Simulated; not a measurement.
# Run report: ZrO2, density-of-states calculation

The run: density-of-states calculation of ZrO2 (disordered cell, 15 atoms in the cell). Method and program: DFT PBEsol, scalar-relativistic, plane waves, PAW, no spin polarisation.

It belongs to a series of runs on one base structure; here: atoms packed at random at 1.16 times the crystal's volume, relaxed. Figures and captions count atoms from 1; the log counts them from 0 in places.

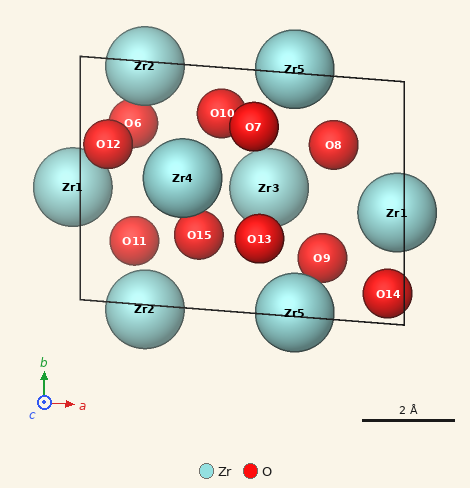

Figure 1. The input geometry (spheres-only view of the cell of the calculation, along the c axis; atoms are numbered from 1 in the order of the input). An atom can appear more than once, as a periodic image.

Summary:

```csv
quantity,value
outcome,converged
electrons treated,120
free energy,−26275.7613 eV
Fermi energy,10.468 eV
gap on the k-point mesh,3.05 eV
pressure,0.07 GPa
largest force (length of the vector),0.063 eV/Å
hardware,"2 threads of Intel Xeon @ 2.50GHz (Skylake/Cascade Lake), 189 GiB of memory available, shared host"
wall time,61 s (CPU time 2 min)
peak memory,0.64 GiB
```

Input:
```yaml
crystal:
  lattice:
    - [7.335022, -0.285994, 0.756561]
    - [-0.194704, 5.324954, 0.047507]
    - [0.826745, 0.011019, 5.073346]
  atoms:
    - { symbol: Zr, position: [0.9775966333, 0.4602803348, 0.3971602464] }
    - { symbol: Zr, position: [0.199976931, 0.9811635604, 0.4372218007] }
    - { symbol: Zr, position: [0.5827726657, 0.5197655275, 0.2423973762] }
    - { symbol: Zr, position: [0.3158700197, 0.5327058497, 0.8479070388] }
    - { symbol: Zr, position: [0.6617943547, 0.0162455859, 0.6499234588] }
    - { symbol: O, position: [0.1641294919, 0.7421524574, 0.1554918886] }
    - { symbol: O, position: [0.5360539173, 0.7670142715, 0.9610623618] }
    - { symbol: O, position: [0.7818722079, 0.7177193724, 0.3917421924] }
    - { symbol: O, position: [0.7472219158, 0.2494954001, 0.3076888116] }
    - { symbol: O, position: [0.4363795446, 0.8110246314, 0.5171743279] }
    - { symbol: O, position: [0.1674587618, 0.259571425, 0.1311032025] }
    - { symbol: O, position: [0.0865121872, 0.6479654492, 0.6768025641] }
    - { symbol: O, position: [0.5528675139, 0.308287685, 0.8970068297] }
    - { symbol: O, position: [0.9479816557, 0.124295143, 0.6330466372] }
    - { symbol: O, position: [0.3662584787, 0.304842035, 0.504397998] }
basis:
  ecutwfc: 420
kpoints:
  mp_grid: { grid: [3, 4, 5] }
hamiltonian:
  xc: pbesol
scf:
  occupations: { method: gaussian, width: 0.02 }
  n_extra_bands: 8
output:
  forces: true
  stress: true
  eigenvalues: true
  populations: true
  dos:
    method: { smearing: { sigma: 0.1, scheme: gaussian } }
    projected: true
    de: 0.02
  write_density: true
  write_potential: true
  elf: true
  volumetric_format: npy
```

Run as:
```bash
dft run input.yaml --threads 2 --pin off --max-ram 5120MiB --backend cpu --events-out ev --progress --plain --runs-dir out
```

What the program printed:
```
scf.n_extra_bands = 8 over 60 filled bands (N_el = 120.0): the run solves 68 bands
Engine: dft, x86_64-unknown-linux-gnu
Pseudopotentials: kind: paw
Pseudopotential: Zr, paw, valence charge 12, recommended cutoff 420 eV (normal), Zr.paw
Pseudopotential: O, paw, valence charge 6, recommended cutoff 420 eV (normal), O.paw
Functional definition: PBEsol
  exchange = pbesol_x
  correlation = pbesol_c
Crystal: 15 atoms, lattice volume = 194.528 Å³
Basis set: ecut = 420 eV, 3815 PW (Γ), exchange–correlation on 100×72×72 points (8 copies of the dense FFT grid, shifted against one another)
Bands: 68, of which v1, the nominal top of the filled ones, is band 60 counted from 1 (59 counted from 0)
Symmetry: 1 space group operations
Space group: P1 (ITA 1), of the structure as read, at distance tolerance 5.8e-5 Å
k-points: 31 of 60 (time reversal used)
Non-local potential: Zr, projectors of the file, l = 0: 3, l = 1: 2, l = 2: 2, l = 3: 2
Non-local potential: O, projectors of the file, l = 0: 2, l = 1: 2, l = 2: 1
PAW form: soft (Blöchl's): semilocal exchange-correlation on the pseudo side does not see the compensation charge
PAW frozen core: Zr, regenerated for the run's functional, and the local potential with it (the file was generated under x = pbe(κ = 0.804, μ = 0.2195149727645171), c = pbe(β = 0.06672455060314922))
PAW frozen core: O, regenerated for the run's functional, and the local potential with it (the file was generated under x = pbe(κ = 0.804, μ = 0.2195149727645171), c = pbe(β = 0.06672455060314922))
PAW one-centre angular grid: Zr, 590 points (default); XC on 64 Gauss nodes
PAW one-centre angular grid: O, 110 points (default); XC on 64 Gauss nodes
Initial density: superposition of atomic densities (neutral atoms: chi_scale 0, normalization atom), corrected by the library's trained network
Initial wavefunctions: pseudopotential atomic-orbital guess
Functional: x = pbesol(κ = 0.804, μ = 0.12345679012345678), c = pbesol(β = 0.046)
SCF iter   1: F=—  HF=-26275.851867 eV  |F-HF|=—  |Δ(HF+E_count)|=         —  Δρ=1.57e-2  dr2=3.89e-1  ethr=1.77e-3  ⟨swp⟩=6.0  Hψ=8216  notcnv=0
preconditioner: auto → Resta (q_TF=auto, 2.517 Å⁻¹)  ε∞=4.2  [insulator: Δε(μ)=2.892 eV  Ē_g=15.597 eV  σ=0.020 eV  W_gap=1.00  n_scr=46 (ndim 8)  ℏωp=27.9 eV  f_vac=0.088  D(μ)=0.00/eV (n_scr^D=0)  ε∞_Penn≈4.2]
SCF iter   2: F=—  HF=-26275.766291 eV  |F-HF|=—  |Δ(HF+E_count)|=   8.56e-2  Δρ=4.57e-3  dr2=2.86e-2  ethr=3.24e-4  ⟨swp⟩=2.0  Hψ=3858  notcnv=0  defer=103
SCF iter   3: F=—  HF=-26275.761085 eV  |F-HF|=—  |Δ(HF+E_count)|=   5.21e-3  Δρ=1.77e-3  dr2=3.97e-3  ethr=2.39e-5  ⟨swp⟩=2.0  Hψ=3293  notcnv=0  defer=103
SCF iter   4: F=—  HF=-26275.761304 eV  |F-HF|=—  |Δ(HF+E_count)|=   2.19e-4  Δρ=5.44e-4  dr2=5.18e-4  ethr=3.31e-6  ⟨swp⟩=2.9  Hψ=3976  notcnv=0  defer=103
SCF iter   5: F=—  HF=-26275.761260 eV  |F-HF|=—  |Δ(HF+E_count)|=   4.40e-5  Δρ=1.86e-4  dr2=6.16e-5  ethr=4.31e-7  ⟨swp⟩=2.0  Hψ=3240  notcnv=0  defer=103
SCF iter   6: F=—  HF=-26275.761271 eV  |F-HF|=—  |Δ(HF+E_count)|=   1.04e-5  Δρ=4.61e-5  dr2=5.60e-6  ethr=5.14e-8  ⟨swp⟩=2.0  Hψ=2969  notcnv=0  defer=103
SCF iter   7: F=—  HF=-26275.761276 eV  |F-HF|=—  |Δ(HF+E_count)|=   5.16e-6  Δρ=3.06e-5  dr2=1.84e-6  ethr=4.66e-9  ⟨swp⟩=2.0  Hψ=3218  notcnv=0  defer=103
SCF iter   8: F=—  HF=-26275.761276 eV  |F-HF|=—  |Δ(HF+E_count)|=   4.31e-7  Δρ=1.44e-5  dr2=3.97e-7  ethr=1.53e-9  ⟨swp⟩=2.0  Hψ=3244  notcnv=0  defer=103
SCF iter   9: F=-26275.761276 eV  HF=-26275.761276 eV  |F-HF|=3.80e-8  |Δ(HF+E_count)|=   1.35e-7  Δρ=3.28e-6  dr2=2.98e-8  ethr=8.33e-11  ⟨swp⟩=15.5  Hψ=15688  notcnv=0
SCF 1 converged in 9 iterations: F = -26275.761276 eV  dr2 = 2.98e-8
  greatest PAW one-centre occupation: 0.996 electrons in one spin orbital (limit 2), on the Zr atom at site 0 (counted from 0), in its partial waves of l = 0
SCF converged after 9 iterations
Free energy (F): -26275.761276 eV
Harris-Foulkes:  -26275.761276 eV  (|F-HF|=3.80e-8)
Internal energy: -26275.761276 eV  (E = F + TS)
E sigma→0 (E₀):  -26275.761276 eV
Fermi energy:    10.468125 eV
--- Per-component energies (eV) ---
  E_band       = -657.765297
  E_kinetic    = 3428.772839
  E_local      = -7684.588056  (includes V_loc(G=0)·N_el)
  E_nonlocal   = 869.865433
  E_hartree    = 2691.265298
  E_xc         = -1539.874670
  E_vxc        = -1898.242587  (∫ρ·V_xc dr)
  E_paw        = -16017.651593  (= ΣΔE_a)
  E_vpaw       = -756.130878  (= ΣTr[D̂ρ^β])
  E_aug_tail   = 0.024660  (compensation charges beyond the density's cutoff)
  E_ewald      = -8024.756670
  E_core_change = 1.181481  (= ΣΔE_core)
  E_smearing   = -0.000000  (= −TS)
  E_closure    = 0.000000  (closes the sum)
  Σ components = -26275.761276   (vs F -26275.761276, Δ=0.00e0)
--- Forces (eV/Å), atoms counted from 1 ---
  atom   1  Zr     0.00849562     0.01171475     0.00932681
  atom   2  Zr    -0.00377913    -0.02819927    -0.05609629
  atom   3  Zr    -0.00341152     0.00980288    -0.02499207
  atom   4  Zr     0.00473599    -0.00214872     0.02031266
  atom   5  Zr    -0.00762781    -0.00569325     0.00565123
  atom   6  O      0.01220762     0.00315781     0.02040191
  atom   7  O     -0.03129986     0.00252637     0.03055897
  atom   8  O      0.01858833    -0.00066493     0.01081176
  atom   9  O     -0.01327423    -0.00375805    -0.01623180
  atom  10  O      0.02882380    -0.00422463     0.01820000
  atom  11  O     -0.00272953     0.02494688     0.00300125
  atom  12  O     -0.01602724     0.00031322     0.00418532
  atom  13  O      0.01523599    -0.01727418    -0.01585568
  atom  14  O      0.01236590    -0.00483044     0.00021860
  atom  15  O     -0.02230731     0.01432509    -0.00952879
  max |Σ_I F_I| component: 3.61e-5 eV/Å
--- Stress (GPa, compression-positive) ---
        0.039330      -0.083784       0.036873
       -0.083784       0.172716      -0.065345
        0.036873      -0.065345       0.012398
  P = ⅓ Tr σ = 0.0748 GPa (0.748 kbar)
--- Band table (eV; the first three rows and the last of 31) ---
  k-point 0: bands = ["-38.7911", "-38.7509", "-38.7319", "-38.5693", "-38.3003", "-17.5444", "-17.4226", "-17.3221", "-17.1373", "-17.0895", "-17.0255", "-16.9708", "-16.9038", "-16.8878", "-16.8242", "-16.7381", "-16.6429", "-16.5196", "-16.4816", "-16.4425", "-8.6119", "-7.8195", "-7.6246", "-7.3959", "-7.2738", "-7.0655", "-6.8999", "-6.7975", "-6.6542", "-6.4053", "3.7755", "3.9363", "4.1871", "4.4437", "4.5174", "4.7804", "4.9605", "5.3268", "5.5173", "5.5732", "5.6965", "5.8270", "5.9426", "5.9894", "6.4709", "6.5535", "6.6809", "6.8655", "7.0637", "7.2613", "7.3888", "7.4885", "7.5325", "7.7630", "7.8471", "8.1101", "8.2355", "8.4403", "8.6222", "8.9339", "12.3542", "12.7069", "12.8056", "12.9645", "13.3806", "13.7725", "13.7985", "13.9061"]
  k-point 1: bands = ["-38.7896", "-38.7502", "-38.7322", "-38.5713", "-38.3003", "-17.5189", "-17.4096", "-17.3174", "-17.1424", "-17.1006", "-17.0712", "-16.9427", "-16.9014", "-16.8776", "-16.8141", "-16.7567", "-16.6704", "-16.5182", "-16.4869", "-16.4437", "-8.4726", "-7.8019", "-7.5773", "-7.3732", "-7.2973", "-7.0849", "-6.9376", "-6.8409", "-6.7011", "-6.4695", "3.8660", "4.0583", "4.2600", "4.4259", "4.6633", "4.8681", "5.0356", "5.2211", "5.4792", "5.5897", "5.6440", "5.8318", "5.8817", "6.1385", "6.3695", "6.5259", "6.6703", "6.8417", "6.9663", "7.2158", "7.3534", "7.4424", "7.5128", "7.7151", "7.8263", "8.0605", "8.1643", "8.3649", "8.6226", "8.9110", "12.4013", "12.5286", "12.8324", "13.0737", "13.3399", "13.6096", "13.8298", "13.9745"]
  k-point 2: bands = ["-38.7872", "-38.7488", "-38.7328", "-38.5745", "-38.3003", "-17.4956", "-17.3574", "-17.2946", "-17.1732", "-17.1465", "-17.0383", "-16.9499", "-16.9336", "-16.8826", "-16.8161", "-16.7767", "-16.6888", "-16.5133", "-16.4902", "-16.4457", "-8.1762", "-7.7486", "-7.5056", "-7.4256", "-7.2931", "-7.2120", "-6.9352", "-6.9266", "-6.7743", "-6.5735", "4.0214", "4.2935", "4.4149", "4.5692", "4.7399", "4.9812", "5.1013", "5.1410", "5.4428", "5.5119", "5.6604", "5.8062", "5.9617", "6.1046", "6.2694", "6.4025", "6.6178", "6.7944", "6.8865", "7.1335", "7.2646", "7.3071", "7.4950", "7.6349", "7.7483", "7.9857", "8.0959", "8.3558", "8.5998", "8.8879", "12.1215", "12.6304", "12.8945", "13.1266", "13.4433", "13.5294", "13.8206", "13.8942"]
  k-point 30: bands = ["-38.7864", "-38.7499", "-38.7339", "-38.5721", "-38.3015", "-17.4724", "-17.3899", "-17.3199", "-17.1779", "-17.1298", "-17.0367", "-16.9744", "-16.9089", "-16.8903", "-16.8097", "-16.7417", "-16.6839", "-16.5315", "-16.4880", "-16.4341", "-8.1806", "-7.8382", "-7.6007", "-7.4751", "-7.3113", "-7.1198", "-6.9711", "-6.8126", "-6.7186", "-6.5510", "4.1777", "4.2973", "4.3815", "4.6043", "4.7659", "4.8685", "5.0185", "5.2072", "5.3317", "5.4531", "5.6623", "5.7542", "5.9984", "6.2179", "6.3236", "6.5245", "6.6340", "6.8822", "6.9789", "7.0356", "7.1871", "7.3789", "7.4720", "7.6572", "7.8249", "7.9487", "8.0772", "8.1121", "8.4466", "8.5247", "12.4530", "12.6650", "12.8428", "13.1166", "13.5161", "13.6538", "13.8407", "14.0027"]
--- Löwdin populations: 15 sites ---
  site symbol       q [e]
     0     Zr     10.6530
     1     Zr     10.5715
     2     Zr     10.6204
     3     Zr     10.6217
     4     Zr     10.5557
     5      O      6.5761
     6      O      6.6448
     7      O      6.6417
     8      O      6.6226
     9      O      6.6706
    10      O      6.6348
    11      O      6.6600
    12      O      6.6921
    13      O      6.6310
    14      O      6.6560
  spilling = 0.004567 (of n_electrons = 120.000000)
```

File populations.tsv:
```
# site	symbol	l	j	q
# orbitals = lowdin
# n_electrons = 120.000000
# spilling = 0.004567
0	Zr	0_4S	-	1.948236
0	Zr	0_5S	-	0.397189
0	Zr	1_4P	-	5.975943
0	Zr	2_4D	-	2.331591
1	Zr	0_4S	-	1.953525
1	Zr	0_5S	-	0.403204
1	Zr	1_4P	-	5.974924
1	Zr	2_4D	-	2.239825
2	Zr	0_4S	-	1.951646
2	Zr	0_5S	-	0.400067
2	Zr	1_4P	-	5.973712
2	Zr	2_4D	-	2.295021
3	Zr	0_4S	-	1.950476
3	Zr	0_5S	-	0.425013
3	Zr	1_4P	-	5.979830
3	Zr	2_4D	-	2.266419
4	Zr	0_4S	-	1.955682
4	Zr	0_5S	-	0.411009
4	Zr	1_4P	-	5.979639
4	Zr	2_4D	-	2.209364
5	O	0_2S	-	1.702505
5	O	1_2P	-	4.873604
6	O	0_2S	-	1.715709
6	O	1_2P	-	4.929074
7	O	0_2S	-	1.715771
7	O	1_2P	-	4.925971
8	O	0_2S	-	1.716856
8	O	1_2P	-	4.905696
9	O	0_2S	-	1.712512
9	O	1_2P	-	4.958082
10	O	0_2S	-	1.728108
10	O	1_2P	-	4.906703
11	O	0_2S	-	1.735965
11	O	1_2P	-	4.923988
12	O	0_2S	-	1.739291
12	O	1_2P	-	4.952816
13	O	0_2S	-	1.724334
13	O	1_2P	-	4.906638
14	O	0_2S	-	1.712010
14	O	1_2P	-	4.944028
```

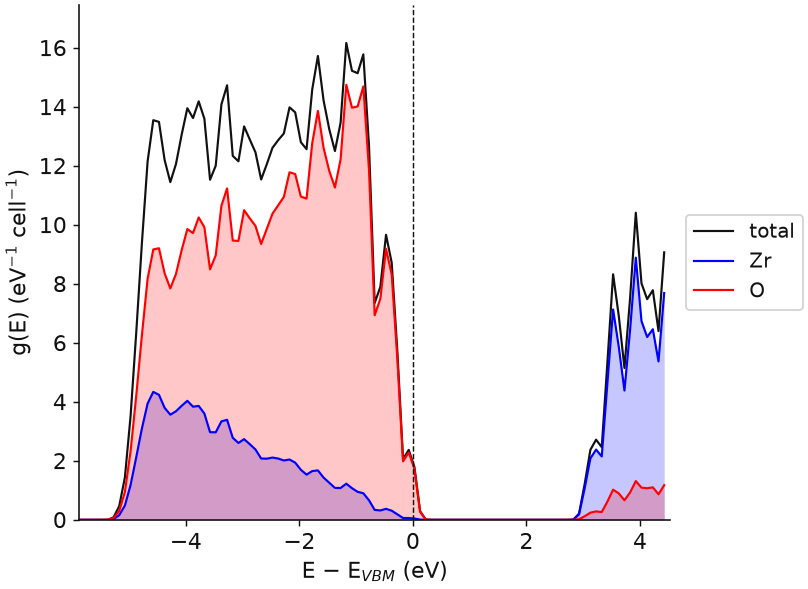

Figure 2. Density of states (projected on Löwdin-orthogonalised atomic shells), with energies from the valence-band top. There is a gap of 3.05 eV on the k-point mesh.

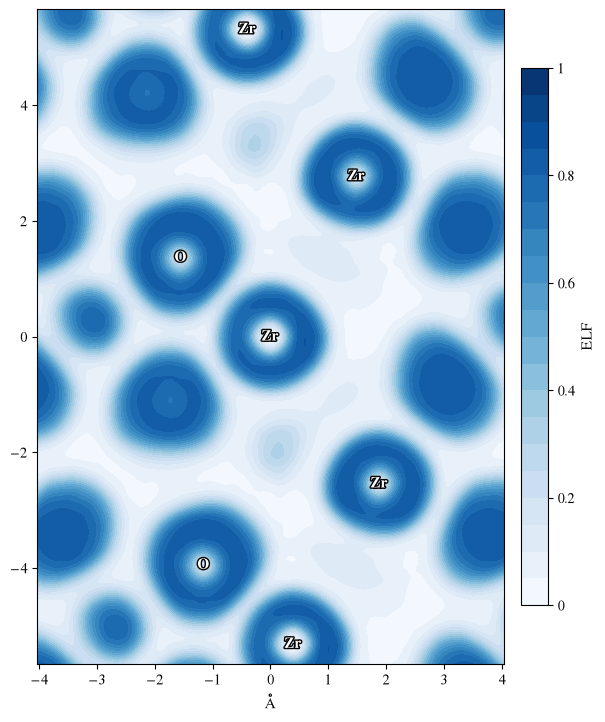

Figure 3. ELF on the (001) plane of the calculation cell. Atoms in the plane: Zr and O. Zr–Zr (3.17 Å): the ELF is about 0.10 at the midpoint. Zr–O (2.07 Å): the ELF peaks at about 0.80 in the valence shell of O, 0.6 Å from its nucleus, and drops to about 0.25 between the two atoms. The strong features right at Zr lie inside the PAW spheres (semicore, d or f shells) and say nothing about bonding. In a PAW calculation such maps are meaningful between the atoms, not at the nuclei.

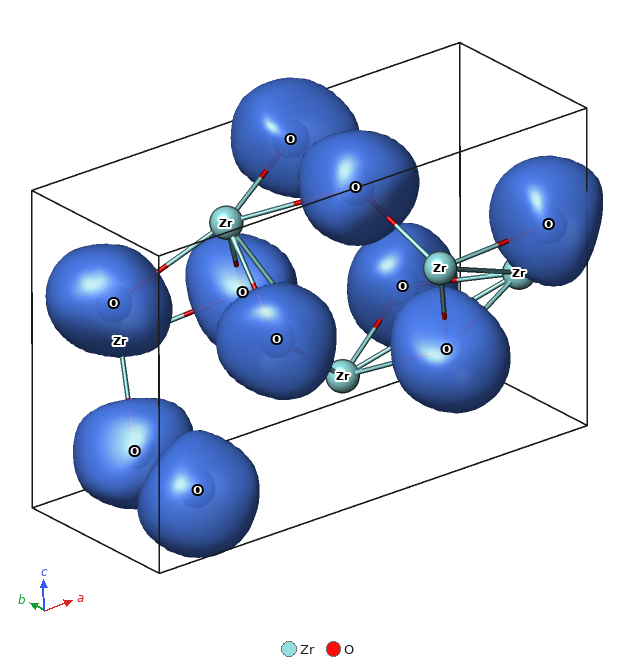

Figure 4. Isosurface of the ELF at 0.6 (blue), seen slightly off an axis. Core shells and regions of very low density are left out. Sticks mark near contacts. The outline is the calculation cell. Along the contacts the grid gives the following. Zr–O (1.99 Å): the ELF peaks at about 0.80 in the valence shell of O, 0.6 Å from its nucleus, and drops to about 0.25 between the two atoms. Zr–Zr (3.15 Å): the ELF is about 0.10 at the midpoint.
